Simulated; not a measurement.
## Electronic structure of TiO₂ in real space

Input file:

```
crystal:
  lattice:
    - [5.5133445145, 0.0, 0.0]
    - [0.0, 4.5455754848, 0.0]
    - [0.0, 0.0, 4.8935984327]
  atoms:
    - { symbol: Ti, position: [0.0741947636, 0.25, 0.2043333333] }
    - { symbol: Ti, position: [0.4258052364, 0.25, 0.7043333333] }
    - { symbol: Ti, position: [0.5741947636, 0.75, 0.2043333333] }
    - { symbol: Ti, position: [0.9258052364, 0.75, 0.7043333333] }
    - { symbol: O, position: [0.3681568615, 0.0211153723, 0.3735050158] }
    - { symbol: O, position: [0.1318431385, 0.0211153723, 0.8735050158] }
    - { symbol: O, position: [0.6318431385, 0.5211153723, 0.5351616509] }
    - { symbol: O, position: [0.8681568615, 0.5211153723, 1.0351616509] }
    - { symbol: O, position: [0.3681568615, 0.4788846277, 1.0351616509] }
    - { symbol: O, position: [0.1318431385, 0.4788846277, 0.5351616509] }
    - { symbol: O, position: [0.8681568615, 0.9788846277, 0.3735050158] }
    - { symbol: O, position: [0.6318431385, 0.9788846277, 0.8735050158] }
kpoints:
  mp_grid: { grid: [4, 4, 4] }
  band_path:
    path:
      - [0.0, 0.0, 0.0]
      - [0.0, 0.5, 0.0]
      - [-0.5, 0.5, 0.0]
      - [-0.5, 0.0, 0.0]
      - [0.0, 0.0, 0.5]
      - [0.0, 0.5, 0.5]
      - [-0.5, 0.5, 0.5]
      - [-0.5, 0.0, 0.5]
      - [-0.05, 0.0, 0.0]
    npoints: 1
hamiltonian:
  xc: hse06
scf:
  occupations: { method: fixed }
  n_extra_bands: 7
output:
  forces: true
  stress: true
  eigenvalues: true
  write_density: true
  write_potential: true
  elf: true
  volumetric_format: npy
```

Below, planes, directions and counts refer to the conventional cell (a = 4.55 Å, b = 5.51 Å, c = 4.89 Å, α = 90.00°, β = 90.00°, γ = 90.00°).

Space group Pbcn; a cell that goes back to a database of computed crystals (as listed there, or changed since), not necessarily the ambient phase; started from the polar orthorhombic host prototype, which need not be the ambient phase; computed pressure about −3 GPa in this cell; computed without spin polarisation.

Level of theory: DFT, HSE06, plane waves, PAW.

Core electrons are frozen (PAW), and the valence fields are smoothed inside the atomic spheres.

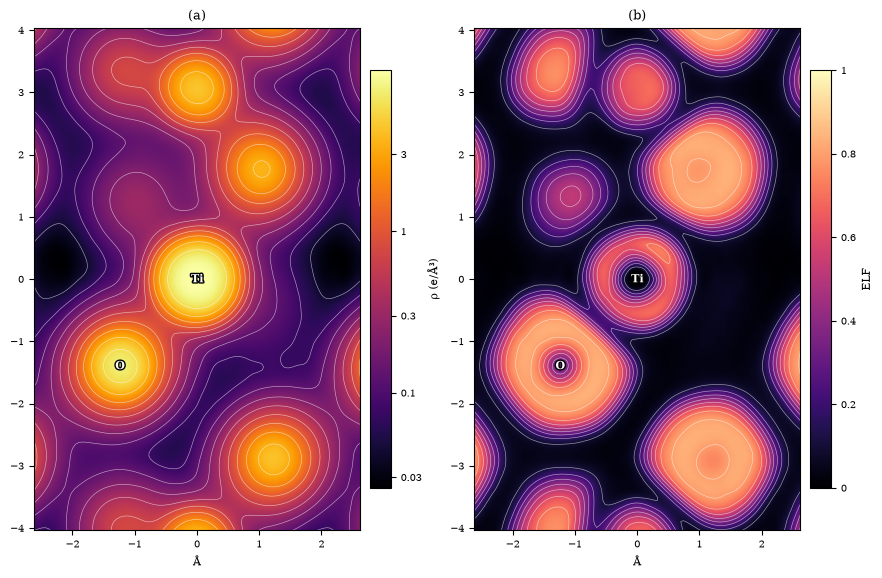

Figure 1. (a) valence pseudo-density; (b) ELF on the (011) plane of the conventional cell.

> What does the map show?

- The section cuts through Ti and O sites.
- Atoms just off the plane (Ti, 0.5 Å away and O, 0.4 Å away) can leave unmarked features too.
- Ti–O (1.87 Å): ρ at the midpoint is about 0.9 e/Å³; the ELF peaks at about 0.80 in the valence shell of O, 0.6 Å from its nucleus, and is about 0.25 at the midpoint: no localised pair shows between them.
- Between the atoms the lowest density in this plane is 0.03 e/Å³.
- The features right at Ti lie inside the PAW spheres, where the map follows smoothed inner orbitals and isn't to be read closely.

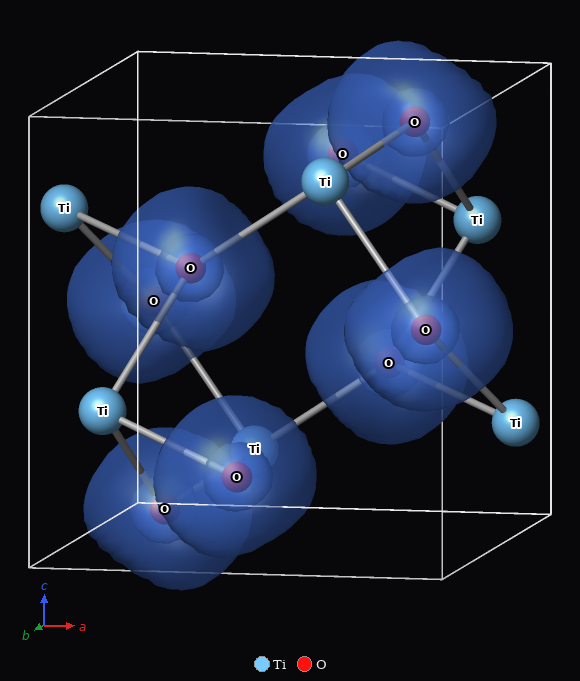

Figure 2. Isosurface of the ELF at 0.7 (blue), seen at an oblique angle. Core shells and regions of very low density are left out. Sticks mark near contacts.

> Describe the localisation domains.

The surface consists of eight regions wrapped around O (the valence shell of each), counted in one cell of 12 atoms. Regions shared between cells count once. Profiles from the grid: Ti–O (1.95 Å): the ELF peaks at about 0.85 in the valence shell of O, 0.6 Å from its nucleus, and is about 0.25 at the midpoint; no localised pair shows between them.

> Metal or insulator at this level of theory?

It is gapped, with a Kohn–Sham gap of 4.2 eV on the k-point mesh (the band edges may lie off the mesh, which would make the gap smaller).

Time and hardware: the HSE06 single point behind this (12 atoms in its input) took 86 s on one NVIDIA H100 GPU, with 2 threads of AMD EPYC 7R13 (Zen 3). The machine was shared, so the time is rough. The program was a development build.
